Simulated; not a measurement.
Given this structure, the end point of a relaxation with DFT PBE, scalar-relativistic, plane waves, PAW; the starting structure was generated, so it need not be a known form of this composition, written in its standard cell:

```
Zn Se S
1.0
     5.58848    0.00000    0.00000
     0.00000    5.58848    0.00000
     0.00000    0.00000   11.16383
Zn Se S
8 4 4
Direct
  0.26662 0.25000 0.12500
  0.75000 0.23338 0.37500
  0.73338 0.75000 0.12500
  0.25000 0.76662 0.37500
  0.76662 0.75000 0.62500
  0.25000 0.73338 0.87500
  0.23338 0.25000 0.62500
  0.75000 0.26662 0.87500
  0.00000 0.00000 0.00000
  0.00000 0.50000 0.25000
  0.50000 0.50000 0.50000
  0.50000 0.00000 0.75000
  0.50000 0.50000 0.00000
  0.50000 0.00000 0.25000
  0.00000 0.00000 0.50000
  0.00000 0.50000 0.75000
```

Q: What does the kinematic electron diffraction pattern along [111] look like at 200 kV (B = 0.3 Å²)?

A: The spots form a centred rectangular net with both shortest vectors at d = 5.00 Å, 78.4° apart. They are -1 0 1 (weak) and 0 -1 1 (weak). The pattern has symmetry 2mm. A glide plane extinguishes reflections such as 1 -1 0; reflections such as 0 2 -2, 2 0 -2, 0 3 -3 are allowed by the space group alone, but for these atoms absent or too weak to see.

Strongest reflections with d > 1.46 Å, one of each family (|F|² from tabulated Gaussian fits of the electron scattering factors, times a small damping for the curvature of the Ewald sphere):

```tsv
hkl	d (Å)	I (strongest = 100)
1 1 -2	3.225	100
2 -2 0	1.976	90
3 -1 -2	1.685	32
2 -1 -1	2.439	1
2 1 -3	2.075	0
1 0 -1	4.997	0
```

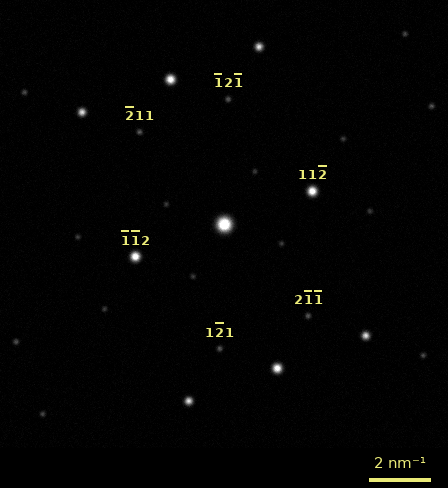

Calculated pattern, seen from the source side with [111] pointing towards the source.

The PBE cell relaxation behind this (8 atoms in its input) took 4.2 min of wall time on one thread of Intel Xeon Platinum 8259CL (Skylake/Cascade Lake), with a peak memory of 0.79 GiB. The command was `dft run input.yaml --threads 1 --pin off --max-ram 2560MiB --backend cpu --events-out ev --progress --plain --runs-dir out`. The host was shared, and the program was a development build.
